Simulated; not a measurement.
**GeSe₂: single-point calculation**

The run: single-point calculation of GeSe₂ (P-3m1, 3 atoms in the cell). Method and program: DFT, PBE, plane waves, PAW, no spin polarisation.

The structure was built on a prototype by a generator. The geometry comes from this level: r2scan-rvv10 (a point of a series of strains). It belongs to a series of runs on one base structure; here: epitaxial_xy strain +2.5%. Figures and captions count atoms from 1; the log counts them from 0 in places.

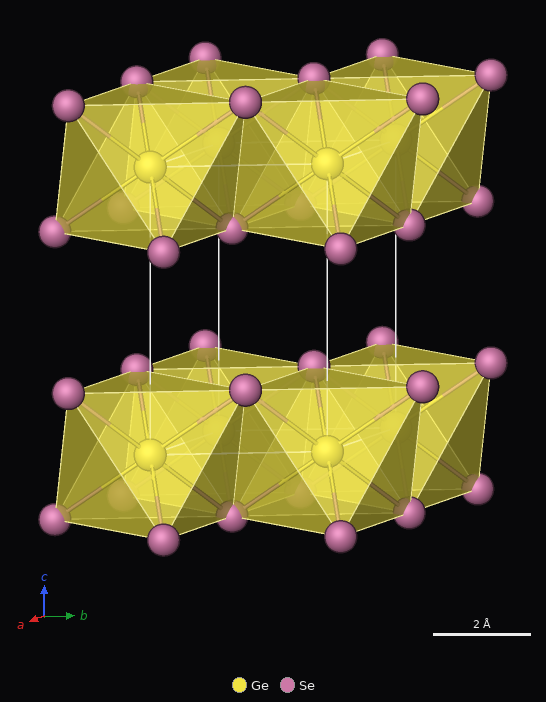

Figure 1. The input geometry (polyhedral view of the cell of the calculation, seen slightly off an axis; polyhedra are completed across the faces of the cell).

Input:
```yaml
crystal:
  lattice:
    - [3.6882766456, 0.0, 0.0]
    - [-1.8441383228, 3.1941412713, 0.0]
    - [0.0, 0.0, 6.0040499925]
  atoms:
    - { symbol: Ge, position: [0.0, 0.0, 0.0] }
    - { symbol: Se, position: [0.3333333333, 0.6666666667, 0.2446752443] }
    - { symbol: Se, position: [0.6666666667, 0.3333333333, 0.7553247557] }
kpoints:
  mp_grid: { grid: [12, 12, 4] }
  band_path:
    path:
      - [0.0, 0.0, 0.0]
      - [0.5, 0.0, 0.0]
      - [0.3333333333, 0.3333333333, 0.0]
      - [0.0, 0.0, 0.5]
      - [0.5, 0.0, 0.5]
      - [0.3333333333, 0.3333333333, 0.5]
      - [-0.083333, 0.166667, 0.0]
      - [0.0, 0.455729, 0.328125]
    npoints: 1
hamiltonian:
  xc: pbe
scf:
  occupations: { method: fermi_dirac, width: 0.02 }
  n_extra_bands: 4
output:
  forces: true
  stress: true
  eigenvalues: true
  write_density: true
  write_potential: true
  elf: true
  volumetric_format: npy
```

Hardware: 4 threads of Intel Xeon @ 2.50GHz (Skylake/Cascade Lake), 189 GiB of memory available, shared host.

Launch command:
```bash
dft run input.yaml --threads 4 --pin off --max-ram 4608MiB --backend cpu --events-out ev --progress --plain --runs-dir out
```

What the program printed:
```
scf.n_extra_bands = 4 over 23 filled bands (N_el = 46.0): the run solves 27 bands
Engine: dft, x86_64-unknown-linux-gnu
Pseudopotentials: kind: paw
Pseudopotential: Ge, paw, valence charge 14, recommended cutoff 420 eV (normal), Ge.paw
Pseudopotential: Se, paw, valence charge 16, recommended cutoff 420 eV (normal), Se.paw
Functional definition: PBE
  parameter kappa = 0.804
  parameter beta = 0.06672455060314922
  exchange = pbe_x(kappa = kappa, mu = beta*pi^2/3)
  correlation = pbe_c(beta = beta)
Crystal: 3 atoms, lattice volume = 70.733 Å³
Basis set: ecut = 420 eV, 1389 PW (Γ), exchange–correlation on 50×50×90 points (8 copies of the dense FFT grid, shifted against one another)
Bands: 27, of which v1, the nominal top of the filled ones, is band 23 counted from 1 (22 counted from 0)
Symmetry: 12 space group operations
Space group: P-3m1 (ITA 164), of the structure as read, at distance tolerance 4.1e-5 Å
k-points: 69 of 576
Non-local potential: Ge, projectors of the file, l = 0: 2, l = 1: 2, l = 2: 3, l = 3: 1
Non-local potential: Se, projectors of the file, l = 0: 2, l = 1: 2, l = 2: 3, l = 3: 1
PAW form: soft (Blöchl's): semilocal exchange-correlation on the pseudo side does not see the compensation charge
PAW one-centre angular grid: Ge, 590 points (default); XC on 64 Gauss nodes
PAW one-centre angular grid: Se, 590 points (default); XC on 64 Gauss nodes
Initial density: superposition of atomic densities (neutral atoms: chi_scale 0, normalization atom), corrected by the library's trained network
Initial wavefunctions: pseudopotential atomic-orbital guess
Functional: x = pbe(κ = 0.804, μ = 0.2195149727645171), c = pbe(β = 0.06672455060314922)
SCF iter   1: F=—  HF=-15233.485981 eV  |F-HF|=—  |Δ(HF+E_count)|=         —  Δρ=2.82e-3  dr2=1.80e-2  ethr=1.77e-3  ⟨swp⟩=6.1  Hψ=7478  notcnv=0
preconditioner: auto → LDOS  [metal: Δε(μ)=0.005 eV  Ē_g=9.566 eV  σ=0.020 eV  W_gap=0.07  n_scr=22 (ndim 8)  ℏωp=17.7 eV  f_vac=0.071  D(μ)=1.07/eV (n_scr^D=2)  β→1.0]
SCF iter   2: F=—  HF=-15233.484235 eV  |F-HF|=—  |Δ(HF+E_count)|=   1.75e-3  Δρ=1.99e-3  dr2=9.45e-3  ethr=3.92e-5  ⟨swp⟩=3.3  Hψ=3649  notcnv=0
SCF iter   3: F=—  HF=-15233.481923 eV  |F-HF|=—  |Δ(HF+E_count)|=   2.31e-3  Δρ=2.92e-4  dr2=9.76e-5  ethr=2.05e-5  ⟨swp⟩=2.1  Hψ=2545  notcnv=0
SCF iter   4: F=—  HF=-15233.481877 eV  |F-HF|=—  |Δ(HF+E_count)|=   4.57e-5  Δρ=5.47e-5  dr2=1.20e-6  ethr=2.12e-7  ⟨swp⟩=2.3  Hψ=2773  notcnv=0
SCF iter   5: F=—  HF=-15233.481878 eV  |F-HF|=—  |Δ(HF+E_count)|=   1.44e-6  Δρ=1.98e-5  dr2=2.05e-7  ethr=2.62e-9  ⟨swp⟩=2.1  Hψ=2988  notcnv=0
SCF iter   6: F=-15233.481878 eV  HF=-15233.481878 eV  |F-HF|=1.35e-8  |Δ(HF+E_count)|=   1.78e-7  Δρ=3.71e-6  dr2=6.68e-9  ethr=2.17e-10  ⟨swp⟩=7.7  Hψ=11303  notcnv=0
SCF 1 converged in 6 iterations: F = -15233.481878 eV  dr2 = 6.68e-9
  greatest PAW one-centre occupation: 1.000 electrons in one spin orbital (limit 2), on the Se atom at site 2 (counted from 0), in its partial waves of l = 2
```

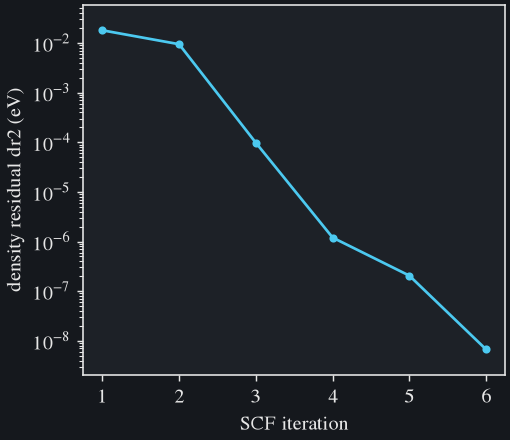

Figure 2. Convergence of the self-consistent field: density residual dr2 against the SCF iteration. The residual falls at every step.

```
NSCF: frozen V_eff on 8 k-points
SCF converged after 6 iterations
Free energy (F): -15233.481878 eV
Harris-Foulkes:  -15233.481878 eV  (|F-HF|=1.35e-8)
Internal energy: -15233.480490 eV  (E = F + TS)
E sigma→0 (E₀):  -15233.481184 eV
Entropy (-TS):   -0.001388 eV (-0.463 meV/atom)
Fermi energy:    7.910937 eV
--- Per-component energies (eV) ---
  E_band       = -915.799205
  E_kinetic    = 347.287727
  E_local      = -7535.758776  (includes V_loc(G=0)·N_el)
  E_nonlocal   = -771.695452
  E_hartree    = 3590.806504
  E_xc         = -283.045573
  E_vxc        = -259.809453  (∫ρ·V_xc dr)
  E_paw        = -5843.926647  (= ΣΔE_a)
  E_vpaw       = 122.566269  (= ΣTr[D̂ρ^β])
  E_aug_tail   = -0.000912  (compensation charges beyond the density's cutoff)
  E_ewald      = -4737.147360
  E_smearing   = -0.001388  (= −TS)
  E_closure    = 0.000000  (closes the sum)
  Σ components = -15233.481878   (vs F -15233.481878, Δ=0.00e0)
--- Forces (eV/Å), atoms counted from 1 ---
  atom   1  Ge     0.00000000     0.00000000     0.00000000
  atom   2  Se     0.00000000     0.00000000     0.25147004
  atom   3  Se     0.00000000     0.00000000    -0.25147004
  max |Σ_I F_I| component: 5.55e-17 eV/Å
--- Stress (GPa, compression-positive) ---
       -0.415459       0.000000       0.000000
        0.000000      -0.415459       0.000000
        0.000000       0.000000       2.579525
  P = ⅓ Tr σ = 0.5829 GPa (5.829 kbar)
--- Band table (eV; the first three rows and the last of 69) ---
  k-point 0: bands = ["-39.2676", "-39.2676", "-39.2676", "-39.2676", "-39.2315", "-39.2315", "-39.2308", "-39.2308", "-39.2186", "-39.2183", "-16.8509", "-16.8509", "-16.8344", "-16.8326", "-16.8326", "-6.6680", "-4.5681", "1.0598", "7.0911", "7.0911", "7.4319", "7.4319", "7.8500", "8.2663", "10.8253", "11.9490", "11.9490"]
  k-point 1: bands = ["-39.2676", "-39.2676", "-39.2676", "-39.2676", "-39.2315", "-39.2315", "-39.2308", "-39.2308", "-39.2186", "-39.2184", "-16.8509", "-16.8509", "-16.8343", "-16.8326", "-16.8326", "-6.5891", "-4.7598", "1.4985", "6.5302", "7.0496", "7.0496", "7.5113", "7.5113", "9.1801", "10.7601", "11.7978", "11.7978"]
  k-point 2: bands = ["-39.2676", "-39.2676", "-39.2676", "-39.2676", "-39.2313", "-39.2313", "-39.2310", "-39.2310", "-39.2185", "-39.2184", "-16.8509", "-16.8509", "-16.8343", "-16.8326", "-16.8326", "-6.4959", "-4.9569", "2.0326", "5.6435", "7.0191", "7.0191", "7.5812", "7.5812", "9.5824", "10.6819", "11.6538", "11.6538"]
  k-point 68: bands = ["-39.2671", "-39.2670", "-39.2670", "-39.2670", "-39.2316", "-39.2314", "-39.2314", "-39.2311", "-39.2179", "-39.2179", "-16.8548", "-16.8548", "-16.8319", "-16.8319", "-16.8257", "-4.1982", "-4.1982", "-0.7159", "3.2993", "3.2993", "3.7965", "7.4295", "7.4295", "9.7251", "12.3818", "12.3818", "13.4127"]
```

File rho_z.tsv:
```
# z_ang	rho[e/angstrom^3]
# format = dft-planar-average/11
# lattice	3.688276646	0.000000000	0.000000000
# lattice	-1.844138323	3.194141271	0.000000000
# lattice	0.000000000	0.000000000	6.004049992
# sites	3
# site	32	0.000000000	0.000000000	0.000000000
# site	34	0.000000000	2.129427514	1.469042399
# site	34	1.844138323	1.064713757	4.535007594
0.000000	1.637588e0
0.133423	1.399193e0
0.266847	9.252868e-1
0.400270	5.687963e-1
0.533693	4.076974e-1
0.667117	3.632121e-1
0.800540	3.844866e-1
0.933963	4.817319e-1
1.067387	7.007536e-1
1.200810	1.072540e0
1.334233	1.487856e0
1.467657	1.675233e0
1.601080	1.470365e0
1.734503	1.032613e0
1.867927	6.335372e-1
2.001350	3.835164e-1
2.134773	2.498961e-1
2.268197	1.767580e-1
2.401620	1.298914e-1
2.535043	9.495974e-2
2.668467	7.085447e-2
2.801890	5.580910e-2
2.935313	4.871584e-2
3.068737	4.871584e-2
3.202160	5.580910e-2
3.335583	7.085447e-2
3.469007	9.495974e-2
3.602430	1.298914e-1
3.735853	1.767580e-1
3.869277	2.498961e-1
4.002700	3.835164e-1
4.136123	6.335372e-1
4.269547	1.032613e0
4.402970	1.470365e0
4.536393	1.675233e0
4.669817	1.487856e0
4.803240	1.072540e0
4.936663	7.007536e-1
5.070087	4.817319e-1
5.203510	3.844866e-1
5.336933	3.632121e-1
5.470357	4.076974e-1
5.603780	5.687963e-1
5.737203	9.252868e-1
5.870627	1.399193e0
```

File v_z.tsv:
```
# z_ang	v_es[eV]	v_tot[eV]
# format = dft-planar-average/11
# xc	pbe
# density_cutoff_ev	1680
# datasets	Ge=:simpson_from_first_knot:soft	Se=:simpson_from_first_knot:soft
# lattice	3.688276646	0.000000000	0.000000000
# lattice	-1.844138323	3.194141271	0.000000000
# lattice	0.000000000	0.000000000	6.004049992
# sites	3
# site	32	0.000000000	0.000000000	0.000000000
# site	34	0.000000000	2.129427514	1.469042399
# site	34	1.844138323	1.064713757	4.535007594
0.000000	1.023305e0	-9.884567e0
0.133423	1.204969e0	-9.698812e0
0.266847	1.694733e0	-9.184551e0
0.400270	2.337387e0	-8.490070e0
0.533693	2.835562e0	-7.934377e0
0.667117	3.091507e0	-7.682954e0
0.800540	3.392370e0	-7.453495e0
0.933963	3.807748e0	-7.139034e0
1.067387	4.174908e0	-6.915178e0
1.200810	4.479567e0	-6.740646e0
1.334233	4.746899e0	-6.501418e0
1.467657	4.993113e0	-6.130349e0
1.601080	5.255352e0	-5.573407e0
1.734503	5.576945e0	-4.799028e0
1.867927	6.018471e0	-3.783883e0
2.001350	6.681233e0	-2.488498e0
2.134773	7.719916e0	-8.079369e-1
2.268197	9.138330e0	1.258899e0
2.401620	1.057561e1	3.342371e0
2.535043	1.158444e1	4.954542e0
2.668467	1.216787e1	6.060729e0
2.801890	1.250887e1	6.785180e0
2.935313	1.266748e1	7.145554e0
3.068737	1.266748e1	7.145554e0
3.202160	1.250887e1	6.785180e0
3.335583	1.216787e1	6.060729e0
3.469007	1.158444e1	4.954542e0
3.602430	1.057561e1	3.342371e0
3.735853	9.138330e0	1.258899e0
3.869277	7.719916e0	-8.079369e-1
4.002700	6.681233e0	-2.488498e0
4.136123	6.018471e0	-3.783883e0
4.269547	5.576945e0	-4.799028e0
4.402970	5.255352e0	-5.573407e0
4.536393	4.993113e0	-6.130349e0
4.669817	4.746899e0	-6.501418e0
4.803240	4.479567e0	-6.740646e0
4.936663	4.174908e0	-6.915178e0
5.070087	3.807748e0	-7.139034e0
5.203510	3.392370e0	-7.453495e0
5.336933	3.091507e0	-7.682954e0
5.470357	2.835562e0	-7.934377e0
5.603780	2.337387e0	-8.490070e0
5.737203	1.694733e0	-9.184551e0
5.870627	1.204969e0	-9.698812e0
```

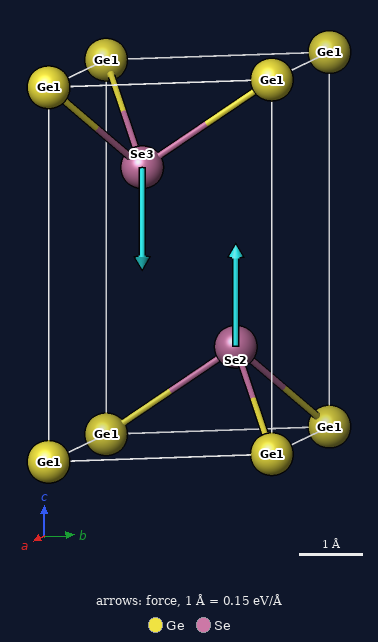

Figure 3. Forces on the atoms as teal arrows (ball-and-stick view of the cell of the calculation, seen slightly off an axis; atoms are numbered from 1 in the order of the input). The largest act on Se2, Se3 (0.25 eV/Å). The geometry is not a stationary point of this energy.

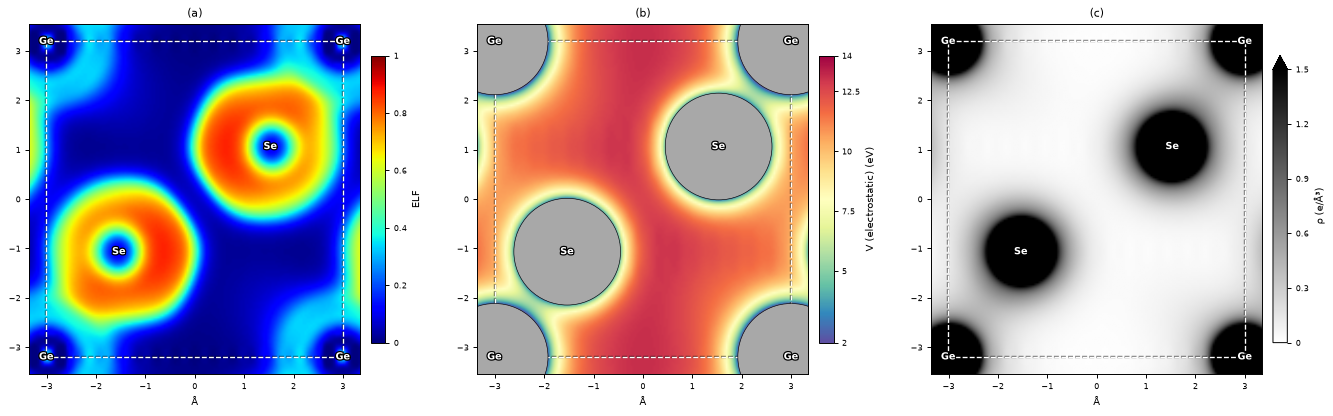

Figure 4. (a) electron localisation function; (b) electrostatic potential (local pseudopotential plus Hartree) felt by an electron; (c) valence electron density on the (110) plane of the conventional cell. Grey discs, where drawn, cover atomic cores. Ge–Se (2.59 Å): the density is about 0.44 e/Å³ at the midpoint; the ELF is about 0.70 at the midpoint. Away from the nuclei the density in this plane falls to 0.01 e/Å³ at its lowest. Outside the cores the potential energy rises away from the atoms and is highest about 2.6 Å from the nearest atoms; outside the discs it spans about 11 eV, and its zero is arbitrary. The fields are those of the smooth PAW valence density.

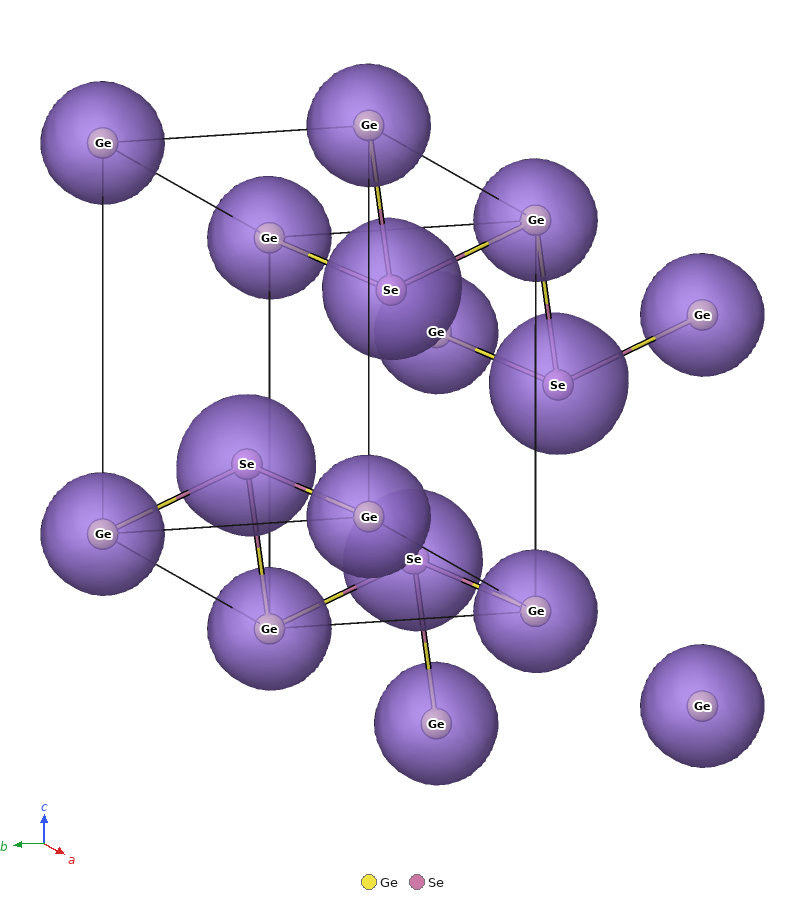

Figure 5. Isosurface of the valence pseudo-density at 0.6 e/Å³ (purple), seen at an oblique angle. Sticks mark near contacts. The outline is the cell set on symmetry axes. At this value the density breaks into separate islands; it holds about 75 % of the electrons treated as valence (semicore included). It is pinched off along the Ge–Se (2.59 Å) contacts. On the grid the lowest density along these lines, outside the cores, is 0.42 e/Å³ (Ge–Se, 2.59 Å).

Key numbers:

- outcome: converged
- space group (tolerance 0.01 Å): P-3m1 (164)
- electrons treated: 46
- free energy: −15233.4819 eV
- Fermi energy: 7.911 eV
- band gap: none (metallic)
- pressure: 0.58 GPa
- largest force (length of the vector): 0.251 eV/Å
- wall time: 6.1 s (CPU time 16 s)
- peak memory: 0.46 GiB
